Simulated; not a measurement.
# SiO2: what the fields show

Input

```
crystal:
  lattice:
    - [2.7249472517, 0.0, 0.0]
    - [0.0, 3.3705832653, 0.0]
    - [0.0, 0.0, 38.16023776]
  atoms:
    - { symbol: Si, position: [0.5, 0.5, 0.2596890389] }
    - { symbol: Si, position: [0.0, 0.0, 0.3168272852] }
    - { symbol: O, position: [0.0, 0.5, 0.2352790434] }
    - { symbol: O, position: [0.0, 0.5, 0.3014135166] }
    - { symbol: O, position: [0.5, 0.0, 0.3412372807] }
    - { symbol: O, position: [0.5, 0.0, 0.2751028075] }
  periodic: [true, true, false]
basis:
  ecutwfc: 420
kpoints:
  mp_grid: { grid: [8, 8, 1] }
hamiltonian:
  xc: pbe
  dispersion: d3bj
scf:
  occupations: { method: fixed }
output:
  forces: true
  stress: true
  eigenvalues: true
  write_density: true
  write_potential: true
  elf: true
  volumetric_format: npy
relax:
  adjacent_minimum: "off"
  f_tol: 0.001
  max_steps: 60
  cell: { stress_2d_tol: 0.005 }
```

Run with:

```sh
dft run input.yaml --threads 1 --pin off --max-ram 2560MiB --backend cpu --events-out ev --progress --plain --runs-dir out
```

The fields are those of the relaxed geometry.

A structure generated by program, which may or may not match a known phase.

Computed with an electronic-structure code, DFT PBE+D3(BJ), scalar-relativistic, plane waves, PAW.

Core electrons are frozen (PAW), and the valence fields are smoothed inside the atomic spheres.

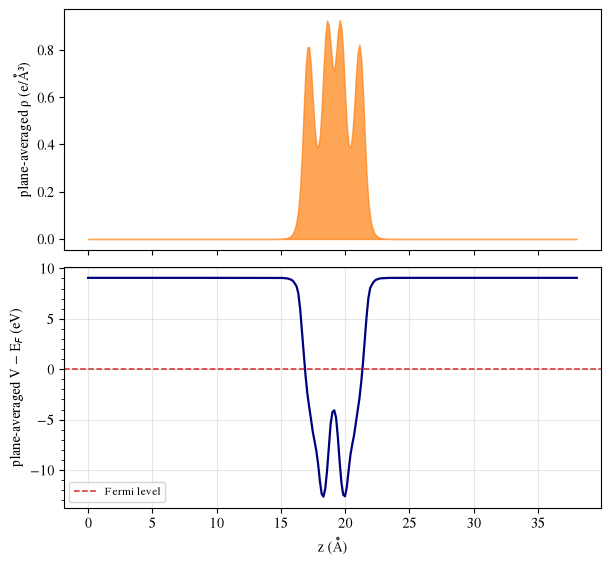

Figure 1. Plane average of the electrostatic potential (local pseudopotential plus Hartree) felt by an electron and of the valence pseudo-density across the slab.

> How far above the Fermi level of the calculation is the vacuum level?

9.1 eV. The slab has a gap, so where the Fermi level lies in it, or at its edge, is a convention, and this isn't a work function in the metallic sense.

> What are the slab's thickness and the vacuum gap?

The outermost nuclei are 4.0 Å apart, in 6 atomic planes; the rest of the cell's height, 34.1 Å, is vacuum.

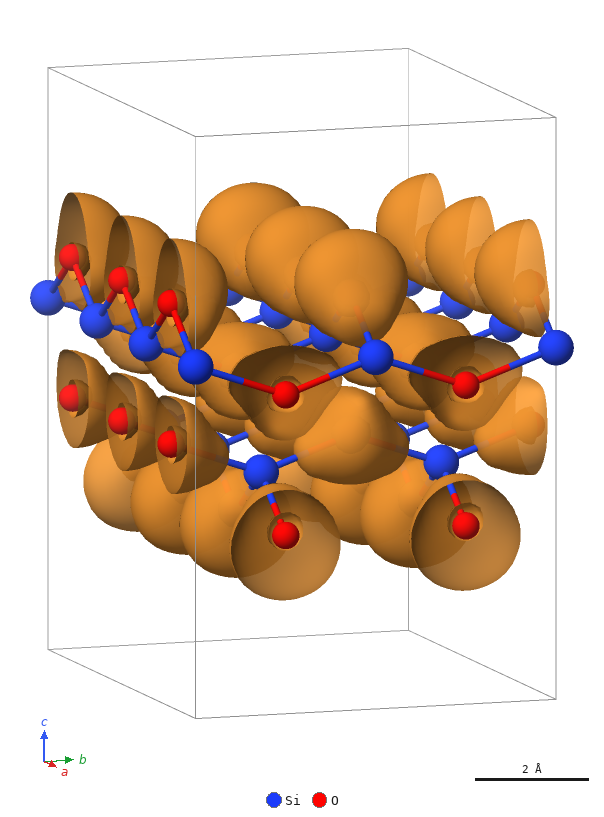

Figure 2. Isosurface of the ELF at 0.65 (orange), seen slightly off an axis. Only the valence region is drawn (cores and ρ < 0.01 e/Å³ removed). Sticks mark near contacts.

> Where are the electrons localised?

The surface consists of four regions on O in which the atom's valence shell and bonds are merged, counted in one cell of 6 atoms. Counts are for one cell; the picture repeats the cell along the surface. Along the contacts the grid gives the following. Si–O (1.65 Å): the ELF peaks at about 0.85 between the atoms, as expected for a shared but strongly polarised pair. Si–O (1.78 Å): the ELF peaks at about 0.85 between the atoms, as expected for a polar covalent bond.

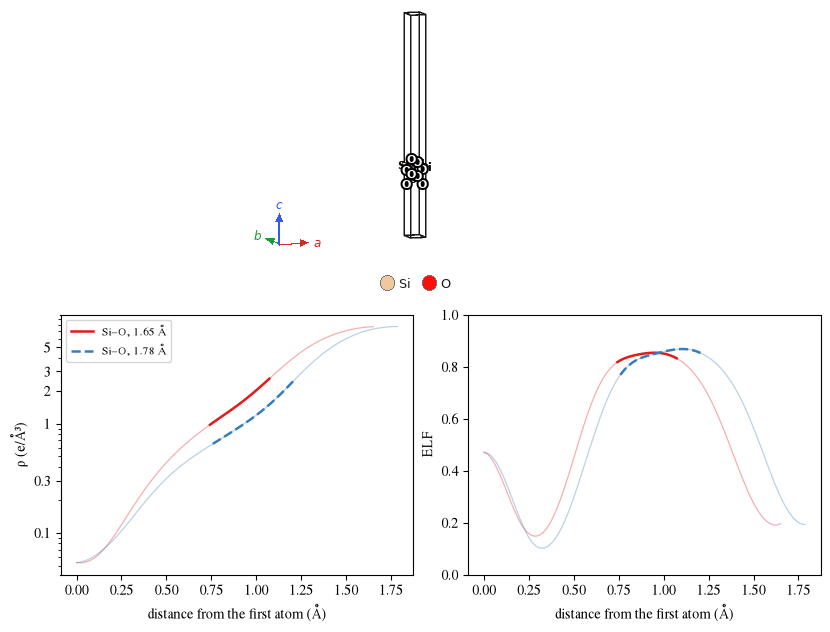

Figure 3. Valence charge density (pseudo) and ELF along straight lines between neighbouring atoms. Thin, pale parts lie inside the atomic spheres. The structure is drawn too.

> What can be read from the curves?

Si–O (1.65 Å): ρ is about 1.2 e/Å³ halfway; the ELF peaks at about 0.85 between the atoms, as expected for a shared but strongly polarised pair.
Si–O (1.78 Å): the density is about 0.9 e/Å³ at the midpoint; the ELF peaks at about 0.85 between the atoms: a polar covalent bond.

The PBE+D3(BJ) cell relaxation behind this (6 atoms in its input) needed 1.8 min (wall time) on one thread of Intel Xeon 6975P-C (Granite Rapids), with a peak memory of 0.58 GiB. The host was shared, and the program was a development build.
